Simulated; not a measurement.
**Run report: Co, band-structure calculation**

Co (Pm-3m, 1 atom in the cell), computed with DFT, PBEsol, PAW with the program's default frozen-core files, scalar-relativistic, spin-polarised.

It belongs to a series of runs on one base structure; here: functional pbesol, PAW files. Figures and captions count atoms from 1; the log counts them from 0 in places.

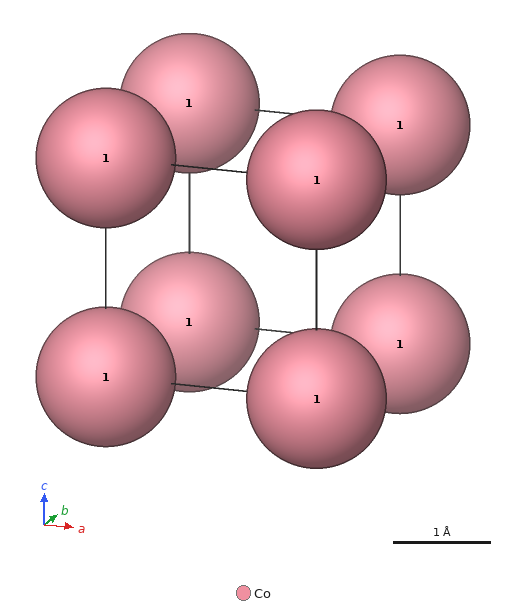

Fig. 1: The structure as given in the input (spheres-only view of the cell of the calculation, seen slightly off an axis; atoms are numbered from 1 in the order of the input).

**Input file**
```yaml
crystal:
  lattice:
    - [2.3412492973, 0.0, 0.0]
    - [0.0, 2.3412492973, 0.0]
    - [0.0, 0.0, 2.3412492973]
  atoms:
    - { symbol: Co, position: [0.0, 0.0, 0.0], spin: 2.0 }
magnetization:
  spin_polarized: true
kpoints:
  mp_grid: { grid: [18, 18, 18] }
  band_path:
    path:
      - [0.0, 0.0, 0.0]
      - [0.0, 0.5, 0.0]
      - [0.5, 0.5, 0.0]
      - [0.0, 0.0, 0.0]
      - [0.5, 0.5, 0.5]
      - [0.0, 0.5, 0.0]
      - [0.5, 0.5, 0.5]
      - [0.5, 0.5, 0.0]
    npoints: 5
scf:
  occupations: { method: fermi_dirac, width: 0.05 }
hamiltonian:
  xc: pbesol
  pseudopotentials: { kind: paw }
output:
  forces: true
  stress: true
  eigenvalues: true
  efg: { contact_densities: true }
```

Run on 1 thread of an Arm (aarch64) CPU, shared host.

**The program's output**
```
Engine: dft, aarch64-unknown-linux-gnu
Pseudopotentials: kind: paw
Pseudopotential: Co, paw, valence charge 17, recommended cutoff 420 eV (normal), Co.paw
Functional definition: PBEsol
  exchange = pbesol_x
  correlation = pbesol_c
Crystal: 1 atoms, lattice volume = 12.833 Å³
Basis set: ecut = 420 eV, 251 PW (Γ), exchange–correlation on 32×32×32 points (8 copies of the dense FFT grid, shifted against one another)
Bands: 14, of which v1, the nominal top of the filled ones, is band 9 counted from 1 (8 counted from 0)
Symmetry: 48 space group operations
Space group: Pm-3m (ITA 221), of the structure as read, at distance tolerance 2.3e-5 Å
Magnetic group: BNS 221.92 (UNI 1594), of the structure as read, at distance tolerance 2.3e-5 Å
k-points: 220 of 5832
Non-local potential: Co, projectors of the file, l = 0: 3, l = 1: 2, l = 2: 3, l = 3: 1
PAW form: soft (Blöchl's): semilocal exchange-correlation on the pseudo side does not see the compensation charge
PAW frozen core: Co, regenerated for the run's functional, and the local potential with it (the file was generated under x = pbe(κ = 0.804, μ = 0.2195149727645171), c = pbe(β = 0.06672455060314922))
PAW one-centre angular grid: Co, 590 points (default); XC on 64 Gauss nodes
Initial density: superposition of atomic densities (chi_scale 0.1, normalization cell)
Starting moments: Σ|m| = 2 μB on 1 of 1 site
Initial wavefunctions: pseudopotential atomic-orbital guess
Functional: x = pbesol(κ = 0.804, μ = 0.12345679012345678), c = pbesol(β = 0.046)
SCF iter   1: F=—  HF=-5091.636295 eV  |F-HF|=—  |Δ(HF+E_count)|=         —  Δρ=9.17e-2 (↑1.78e-2 ↓9.17e-2)  dr2=7.57e-1  dr2_m=1.93e-1  M=2.031 μB ∫|m|=2.063 μB  β_m=0.30  ethr=3.10e-3  ⟨swp⟩=5.3  Hψ=30779  notcnv=0
Mixer restart at iter 1: flushing history
preconditioner: auto → none  [metal: Δε(μ)=0.004 eV  Ē_g=13.965 eV  σ=0.050 eV  W_gap=0.02  n_scr=6 (ndim 8)  ℏωp=31.1 eV  f_vac=0.000  D(μ)=1.55/eV (n_scr^D=26)  sad-step TF]
SCF iter   2: F=—  HF=-5091.441840 eV  |F-HF|=—  |Δ(HF+E_count)|=   1.94e-1  Δρ=4.21e-2 (↑2.99e-2 ↓4.21e-2)  dr2=1.97e-2  dr2_m=1.44e-1  M=2.051 μB ∫|m|=2.088 μB  β_m=0.38  ethr=3.10e-3  ⟨swp⟩=2.0  Hψ=11811  notcnv=0  defer=185
SCF iter   3: F=—  HF=-5091.765072 eV  |F-HF|=—  |Δ(HF+E_count)|=   3.23e-1  Δρ=1.78e-2 (↑1.78e-2 ↓1.33e-2)  dr2=1.28e-2  dr2_m=2.19e-2  M=1.980 μB ∫|m|=2.029 μB  β_m=0.53  ethr=1.16e-4  ⟨swp⟩=2.1  Hψ=10077  notcnv=0  defer=187
SCF iter   4: F=—  HF=-5092.011967 eV  |F-HF|=—  |Δ(HF+E_count)|=   2.47e-1  Δρ=1.50e-2 (↑1.50e-2 ↓8.20e-3)  dr2=3.86e-2  dr2_m=2.89e-3  M=1.940 μB ∫|m|=1.997 μB  β_m=0.76  ethr=7.55e-5  ⟨swp⟩=2.2  Hψ=10421  notcnv=0  defer=187
SCF iter   5: F=—  HF=-5092.110578 eV  |F-HF|=—  |Δ(HF+E_count)|=   9.86e-2  Δρ=2.37e-3 (↑2.37e-3 ↓1.53e-3)  dr2=1.17e-3  dr2_m=5.11e-5  M=1.897 μB ∫|m|=1.960 μB  β_m=0.76  ethr=7.55e-5  ⟨swp⟩=2.2  Hψ=12640  notcnv=0  defer=185
SCF iter   6: F=—  HF=-5092.113156 eV  |F-HF|=—  |Δ(HF+E_count)|=   2.58e-3  Δρ=6.33e-4 (↑4.27e-4 ↓6.33e-4)  dr2=3.72e-5  dr2_m=2.51e-5  M=1.887 μB ∫|m|=1.953 μB  β_m=0.88  ethr=6.87e-6  ⟨swp⟩=2.4  Hψ=12669  notcnv=0  defer=179
SCF iter   7: F=—  HF=-5092.113415 eV  |F-HF|=—  |Δ(HF+E_count)|=   2.59e-4  Δρ=5.53e-4 (↑1.28e-4 ↓5.53e-4)  dr2=1.99e-5  dr2_m=1.17e-5  M=1.883 μB ∫|m|=1.950 μB  β_m=0.82  ethr=2.19e-7  ⟨swp⟩=2.2  Hψ=8935  notcnv=0  defer=188
SCF iter   8: F=—  HF=-5092.113419 eV  |F-HF|=—  |Δ(HF+E_count)|=   4.19e-6  Δρ=1.65e-4 (↑9.96e-5 ↓1.65e-4)  dr2=4.01e-7  dr2_m=2.03e-6  M=1.882 μB ∫|m|=1.949 μB  β_m=0.91  ethr=1.17e-7  ⟨swp⟩=2.2  Hψ=7951  notcnv=0  defer=190
SCF iter   9: F=—  HF=-5092.113419 eV  |F-HF|=—  |Δ(HF+E_count)|=   2.48e-7  Δρ=2.32e-5 (↑2.32e-5 ↓8.67e-6)  dr2=1.48e-8  dr2_m=2.86e-8  M=1.882 μB ∫|m|=1.949 μB  β_m=0.96  ethr=2.36e-9  ⟨swp⟩=2.0  Hψ=9718  notcnv=0  defer=190
SCF iter  10: F=-5092.113419 eV  HF=-5092.113419 eV  |F-HF|=2.67e-9  |Δ(HF+E_count)|=   3.16e-9  Δρ=4.48e-6 (↑1.76e-6 ↓4.48e-6)  dr2=3.22e-9  dr2_m=2.95e-10  M=1.882 μB ∫|m|=1.949 μB  ethr=8.68e-11  ⟨swp⟩=3.7  Hψ=19594  notcnv=0
SCF 1 converged in 10 iterations: F = -5092.113419 eV  dr2 = 3.22e-9
  greatest PAW one-centre occupation: 1.002 electrons in one spin orbital (limit 2), on the Co atom at site 0 (counted from 0), in its partial waves of l = 1
```

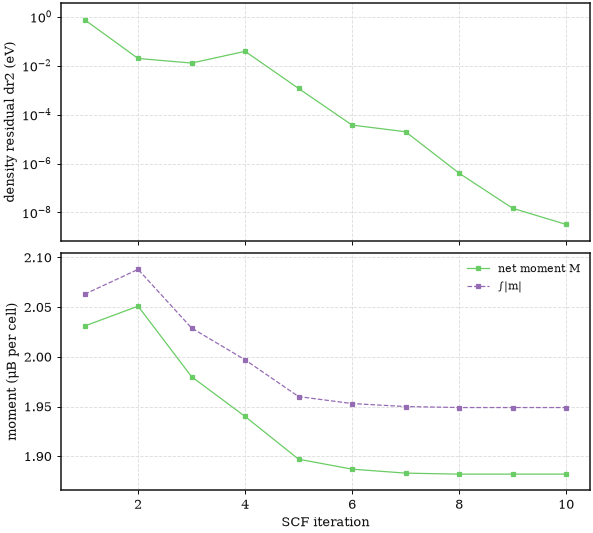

Fig. 2: Convergence of the self-consistent field: density residual dr2 and magnetic moment against the SCF iteration. The residual comes down, with one marked jump up, by a factor of about 3, at step 4. The net moment goes from 2.0 to 1.9 μB per cell.

```
NSCF: frozen V_eff on 36 k-points
SCF converged after 10 iterations
Magnetization: 1.8817 μB (9.4408 up, 7.5592 down)
Absolute magnetization: 1.9488 μB (∫|ρ↑−ρ↓|, with the PAW one-centre terms)
Spin contamination: 0.0211 ħ² per cell (⟨S²⟩ above its minimum at these occupations)
Per-site moments (μB) at R_I (Å): [(1.8910105299782622, 0.96576533513625)]
Free energy (F): -5092.113419 eV
Harris-Foulkes:  -5092.113419 eV  (|F-HF|=2.67e-9)
Internal energy: -5092.099676 eV  (E = F + TS)
E sigma→0 (E₀):  -5092.106547 eV
Entropy (-TS):   -0.013743 eV (-13.743 meV/atom)
Fermi energy:    15.282787 eV
--- Per-component energies (eV) ---
  E_band       = -301.977286
  E_kinetic    = 452.557892
  E_local      = -3162.358017  (includes V_loc(G=0)·N_el)
  E_nonlocal   = 459.225040
  E_hartree    = 1321.309748
  E_xc         = -156.300596
  E_vxc        = -202.584701  (∫ρ·V_xc dr)
  E_paw        = -1485.118366  (= ΣΔE_a)
  E_vpaw       = -491.441211  (= ΣTr[D̂ρ^β])
  E_aug_tail   = 0.000056  (compensation charges beyond the density's cutoff)
  E_ewald      = -2521.603851
  E_core_change = 0.188419  (= ΣΔE_core)
  E_smearing   = -0.013743  (= −TS)
  E_closure    = -0.000000  (closes the sum)
  Σ components = -5092.113419   (vs F -5092.113419, Δ=0.00e0)
--- Forces (eV/Å), atoms counted from 1 ---
  atom   1  Co    -0.00000000     0.00000000     0.00000000
  max |Σ_I F_I| component: 2.05e-32 eV/Å
--- Stress (GPa, compression-positive) ---
       -7.857924       0.000000       0.000000
        0.000000      -7.857924       0.000000
        0.000000       0.000000      -7.857924
  P = ⅓ Tr σ = -7.8579 GPa (-78.579 kbar)
--- PAW observables at the nuclei: V_zz in 10²¹ V/m², potentials from the cell's mean, atoms counted from 1 ---
  atom   1  Co V_zz =    -0.000000   η = 0.0000   by run symmetry: forbidden
            electrostatic potential = -3389.057762 V   contact ρ = 114446.421926 e/Å³   contact ρ_s (e/Å³): all electrons -1.830866, valence +3.107582
--- Band table (eV; the first three rows and the last of 440) ---
  k-point 0 ↑: bands = ["-80.7189", "-43.9438", "-43.9438", "-43.9438", "6.9354", "10.9341", "10.9341", "14.1678", "14.1678", "14.1678", "33.8635", "33.8635", "33.8635", "37.6701"]
  k-point 1 ↑: bands = ["-80.7177", "-43.9535", "-43.9430", "-43.9430", "7.0267", "10.9473", "10.9792", "14.1312", "14.1312", "14.1708", "32.6480", "33.9859", "33.9859", "37.6835"]
  k-point 2 ↑: bands = ["-80.7143", "-43.9815", "-43.9407", "-43.9407", "7.2964", "10.9854", "11.1126", "14.0270", "14.0270", "14.1793", "30.4772", "34.3475", "34.3475", "37.7238"]
  k-point 219 ↓: bands = ["-78.3595", "-42.0121", "-42.0121", "-42.0121", "12.8170", "12.8170", "12.8170", "17.1330", "17.1330", "27.0028", "27.0028", "27.0028", "28.0312", "32.2968"]
```

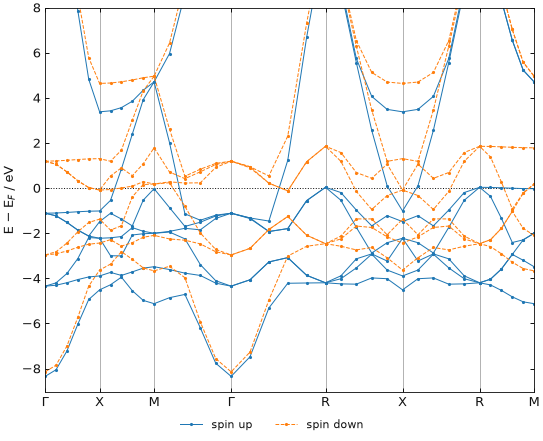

Fig. 3: Band structure along Γ–X–M–Γ–R–X–R–M, with energies from the Fermi level. Bands cross the Fermi level: a metal at this level of theory.

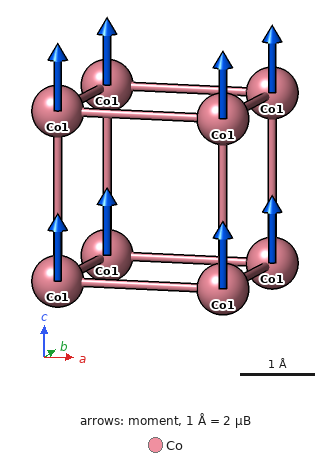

Fig. 4: Magnetic moments of the sites as blue arrows (ball-and-stick view of the cell of the calculation, seen slightly off an axis; atoms are numbered from 1 in the order of the input); small moments hardly show. The run is collinear, so the axis drawn is arbitrary. Site moments: Co1 (1.89 μB). They are counted near the atoms and needn't add up to the moment of the cell.

**Key numbers**

- outcome: converged
- space group (tolerance 0.01 Å): Pm-3m (221)
- electrons treated: 17
- free energy: −5092.1134 eV
- Fermi energy: 15.283 eV
- net moment of the cell: 1.88 μB
- integrated absolute moment: 1.95 μB
- pressure: −7.86 GPa
- field gradient V_zz (10²¹ V/m²): zero at all sites
- electronic character: metal
- largest force (length of the vector): under 0.001 eV/Å
- wall time: 10 s
- peak memory: 0.37 GiB

**Notes**

The cell is under a tension of 7.9 GPa at this level, so it is not at its equilibrium volume.
